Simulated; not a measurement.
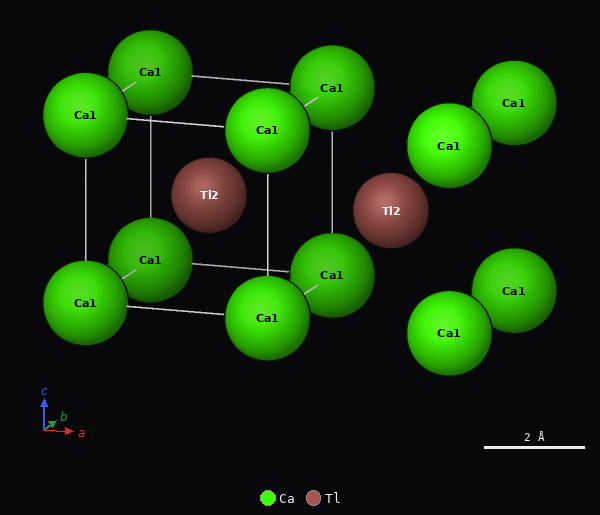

**Figure 1.** The structure as given in the input (spheres-only view of the cell of the calculation, repeated 2 × 1 × 1, seen slightly off an axis; atoms are numbered from 1 in the order of the input). An atom can appear more than once, as a periodic image.

# Two runs on CaTl

System: CaTl (Pm-3m, 2 atoms in the cell).
Method of run A: DFT PBEsol, scalar-relativistic, plane waves, PAW, no spin polarisation.

Text and figures count atoms from 1; the logs count them from 0 in places.

**Input file, run A**
```yaml
crystal:
  lattice:
    - [3.8816983992, 0.0, 0.0]
    - [0.0, 3.8816983992, 0.0]
    - [0.0, 0.0, 3.8816983992]
  atoms:
    - { symbol: Ca, position: [0.0, 0.0, 0.0] }
    - { symbol: Tl, position: [0.5, 0.5, 0.5] }
basis:
  ecutwfc: 420
  ecutrho_ratio: 4
kpoints:
  mp_grid: { grid: [10, 10, 10] }
hamiltonian:
  xc: pbesol
scf:
  occupations: { method: gaussian, width: 0.05 }
output:
  forces: true
  stress: true
  eigenvalues: true
```

Launched with:
```bash
dft run input.yaml --threads 4 --pin off --max-ram 8192MiB --backend cpu --events-out ev --progress --plain --runs-dir out
```

Hardware: 4 threads of Intel Xeon (Granite Rapids), 16 GiB of memory available, shared host.

**Output, shortened to warnings, some set-up lines, iterations and results (run A)**
```
Basis set: ecut = 420 eV, 1189 PW (Γ), exchange–correlation on 54×54×54 points (8 copies of the dense FFT grid, shifted against one another)
Symmetry: 48 space group operations
k-points: 56 of 1000
Initial density: superposition of atomic densities (neutral atoms: chi_scale 0, normalization atom), corrected by the library's trained network
[...]
SCF iter   1: F=—  HF=-13090.414565 eV  |F-HF|=—  |Δ(HF+E_count)|=         —  Δρ=2.99e-3  dr2=6.72e-3  ethr=1.77e-3  ⟨swp⟩=6.3  Hψ=5156  notcnv=0
SCF iter   2: F=—  HF=-13090.413066 eV  |F-HF|=—  |Δ(HF+E_count)|=   1.50e-3  Δρ=1.15e-3  dr2=8.46e-4  ethr=2.92e-5  ⟨swp⟩=3.0  Hψ=2152  notcnv=0  defer=25
SCF iter   3: F=—  HF=-13090.412763 eV  |F-HF|=—  |Δ(HF+E_count)|=   3.04e-4  Δρ=2.96e-4  dr2=4.31e-5  ethr=3.68e-6  ⟨swp⟩=2.0  Hψ=1528  notcnv=0  defer=25
SCF iter   4: F=—  HF=-13090.412754 eV  |F-HF|=—  |Δ(HF+E_count)|=   8.51e-6  Δρ=7.03e-5  dr2=2.03e-6  ethr=1.87e-7  ⟨swp⟩=2.0  Hψ=1006  notcnv=0  defer=25
SCF iter   5: F=—  HF=-13090.412755 eV  |F-HF|=—  |Δ(HF+E_count)|=   3.83e-7  Δρ=1.86e-5  dr2=3.28e-7  ethr=8.82e-9  ⟨swp⟩=2.5  Hψ=1372  notcnv=0  defer=25
SCF iter   6: F=-13090.412755 eV  HF=-13090.412755 eV  |F-HF|=9.10e-9  |Δ(HF+E_count)|=   6.83e-8  Δρ=3.76e-6  dr2=1.14e-8  ethr=4.35e-10  ⟨swp⟩=6.3  Hψ=4019  notcnv=0
SCF 1 converged in 6 iterations: F = -13090.412755 eV  dr2 = 1.14e-8
SCF converged after 6 iterations
Free energy (F): -13090.412755 eV
Harris-Foulkes:  -13090.412755 eV  (|F-HF|=9.10e-9)
Internal energy: -13090.412584 eV  (E = F + TS)
E sigma→0 (E₀):  -13090.412670 eV
Entropy (-TS):   -0.000170 eV (-0.085 meV/atom)
Fermi energy:    8.844206 eV
--- Per-component energies (eV) ---
  E_band       = -143.925734
  E_kinetic    = 611.489451
  E_local      = -1640.508675  (includes V_loc(G=0)·N_el)
  E_nonlocal   = 382.984474
  E_hartree    = 577.085503
  E_xc         = -364.084670
  E_vxc        = -312.054584  (∫ρ·V_xc dr)
  E_paw        = -10855.146975  (= ΣΔE_a)
  E_vpaw       = -340.008207  (= ΣTr[D̂ρ^β])
  E_aug_tail   = 0.000028  (compensation charges beyond the density's cutoff)
  E_ewald      = -1802.388780
  E_core_change = 0.157059  (= ΣΔE_core)
  E_smearing   = -0.000170  (= −TS)
  E_closure    = 0.000000  (closes the sum)
  Σ components = -13090.412755   (vs F -13090.412755, Δ=0.00e0)
--- Forces (eV/Å), atoms counted from 1 ---
  atom   1  Ca    -0.00000000     0.00000000     0.00000000
  atom   2  Tl     0.00000000    -0.00000000     0.00000000
  max |Σ_I F_I| component: 3.05e-29 eV/Å
--- Stress (GPa, compression-positive) ---
       -1.521100       0.000000       0.000000
        0.000000      -1.521100      -0.000000
        0.000000       0.000000      -1.521100
  P = ⅓ Tr σ = -1.5211 GPa (-15.211 kbar)
```

For run B the input was changed thus:
```diff
-    - [3.8816983992, 0.0, 0.0]
-    - [0.0, 3.8816983992, 0.0]
-    - [0.0, 0.0, 3.8816983992]
+    - [3.8221997961, 0.0, 0.0]
+    - [0.0, 3.8221997961, 0.0]
+    - [0.0, 0.0, 3.8221997961]
```

Predict how the results change.

With the same functional and potentials, run B lies 6.6 meV per atom lower. The pressure goes from −1.52 to −0.01 GPa. The volume per atom goes from 29.24 to 27.92 Å³. The cell is scaled evenly with the atoms at fixed fractional positions, so −ΔP/Δ ln V estimates the bulk modulus midway between the two volumes: about 33 GPa. The number of SCF iterations is the same. The plane waves at Γ go from 1189 to 1045.

**Output, shortened to warnings, some set-up lines, iterations and results (run B)**
```
Basis set: ecut = 420 eV, 1045 PW (Γ), exchange–correlation on 54×54×54 points (8 copies of the dense FFT grid, shifted against one another)
Symmetry: 48 space group operations
k-points: 56 of 1000
Initial density: superposition of atomic densities (neutral atoms: chi_scale 0, normalization atom), corrected by the library's trained network
[...]
SCF iter   1: F=—  HF=-13090.427783 eV  |F-HF|=—  |Δ(HF+E_count)|=         —  Δρ=3.08e-3  dr2=6.60e-3  ethr=1.77e-3  ⟨swp⟩=6.5  Hψ=5187  notcnv=0
SCF iter   2: F=—  HF=-13090.426534 eV  |F-HF|=—  |Δ(HF+E_count)|=   1.25e-3  Δρ=1.43e-3  dr2=1.50e-3  ethr=2.87e-5  ⟨swp⟩=2.9  Hψ=2041  notcnv=0  defer=25
SCF iter   3: F=—  HF=-13090.425946 eV  |F-HF|=—  |Δ(HF+E_count)|=   5.88e-4  Δρ=3.59e-4  dr2=1.20e-4  ethr=6.50e-6  ⟨swp⟩=2.1  Hψ=1681  notcnv=0  defer=25
SCF iter   4: F=—  HF=-13090.425906 eV  |F-HF|=—  |Δ(HF+E_count)|=   3.95e-5  Δρ=9.10e-5  dr2=4.50e-6  ethr=5.23e-7  ⟨swp⟩=2.5  Hψ=1137  notcnv=0  defer=25
SCF iter   5: F=—  HF=-13090.425911 eV  |F-HF|=—  |Δ(HF+E_count)|=   4.35e-6  Δρ=3.00e-5  dr2=2.78e-7  ethr=1.95e-8  ⟨swp⟩=2.2  Hψ=1341  notcnv=0  defer=25
SCF iter   6: F=-13090.425911 eV  HF=-13090.425911 eV  |F-HF|=1.65e-8  |Δ(HF+E_count)|=   1.74e-7  Δρ=5.89e-6  dr2=3.51e-8  ethr=4.35e-10  ⟨swp⟩=6.3  Hψ=3914  notcnv=0
SCF 1 converged in 6 iterations: F = -13090.425911 eV  dr2 = 3.51e-8
SCF converged after 6 iterations
Free energy (F): -13090.425911 eV
Harris-Foulkes:  -13090.425911 eV  (|F-HF|=1.65e-8)
Internal energy: -13090.425236 eV  (E = F + TS)
E sigma→0 (E₀):  -13090.425573 eV
Entropy (-TS):   -0.000675 eV (-0.338 meV/atom)
Fermi energy:    9.421432 eV
--- Per-component energies (eV) ---
  E_band       = -131.318127
  E_kinetic    = 612.603313
  E_local      = -1597.808830  (includes V_loc(G=0)·N_el)
  E_nonlocal   = 383.032111
  E_hartree    = 561.855120
  E_xc         = -364.609595
  E_vxc        = -312.768945  (∫ρ·V_xc dr)
  E_paw        = -10855.208621  (= ΣΔE_a)
  E_vpaw       = -340.088031  (= ΣTr[D̂ρ^β])
  E_aug_tail   = 0.000028  (compensation charges beyond the density's cutoff)
  E_ewald      = -1830.445821
  E_core_change = 0.157059  (= ΣΔE_core)
  E_smearing   = -0.000675  (= −TS)
  E_closure    = 0.000000  (closes the sum)
  Σ components = -13090.425911   (vs F -13090.425911, Δ=0.00e0)
--- Forces (eV/Å), atoms counted from 1 ---
  atom   1  Ca     0.00000000     0.00000000     0.00000000
  atom   2  Tl     0.00000000     0.00000000     0.00000000
  max |Σ_I F_I| component: 3.19e-29 eV/Å
--- Stress (GPa, compression-positive) ---
       -0.011926       0.000000      -0.000000
        0.000000      -0.011926       0.000000
       -0.000000       0.000000      -0.011926
  P = ⅓ Tr σ = -0.0119 GPa (-0.119 kbar)
```

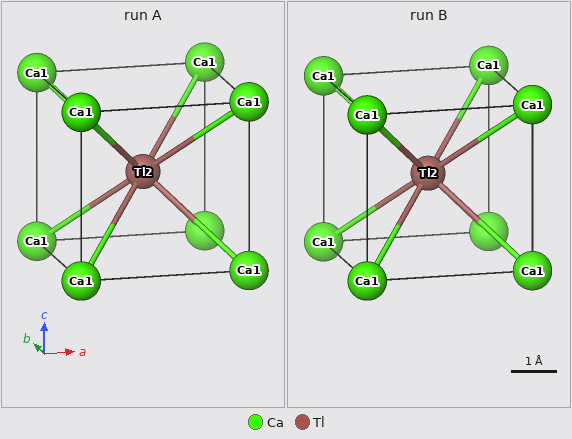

**Figure 2.** The two input geometries at one scale (ball-and-stick view of the cell of the calculation, seen slightly off an axis). No atom moves by more than 0.005 Å relative to the cell. Cell: a = b = c 3.882 → 3.822 Å (−1.5 %). Volume −4.5 %. Among the contacts that change: Ca1–Tl2 3.362 → 3.310 Å.

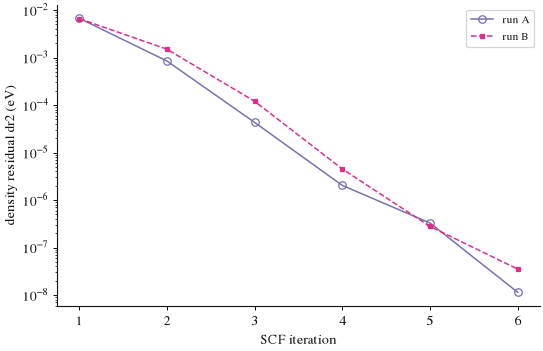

**Figure 3.** Convergence of the two runs: density residual dr2 against the SCF iteration. Run A takes 6 iterations in all, and run B takes 6.

**The two runs side by side**

| quantity | run A | run B |
| --- | --- | --- |
| outcome | converged | converged |
| free energy per atom (eV) | −6545.2064 | −6545.2130 |
| gap on the mesh (eV) | 0.00 | 0.00 |
| pressure (GPa) | −1.52 | −0.01 |
| volume per atom (Å³) | 29.24 | 27.92 |
| largest force (eV/Å) | 0.000 | 0.000 |
| SCF iterations | 6 | 6 |
| irreducible k-points | 56 | 56 |
| plane waves at Γ | 1189 | 1045 |
| wall time (shared host) | 1.5 s | 0.57 s |

For both runs: Spin–orbit coupling is left out, which matters for Tl.
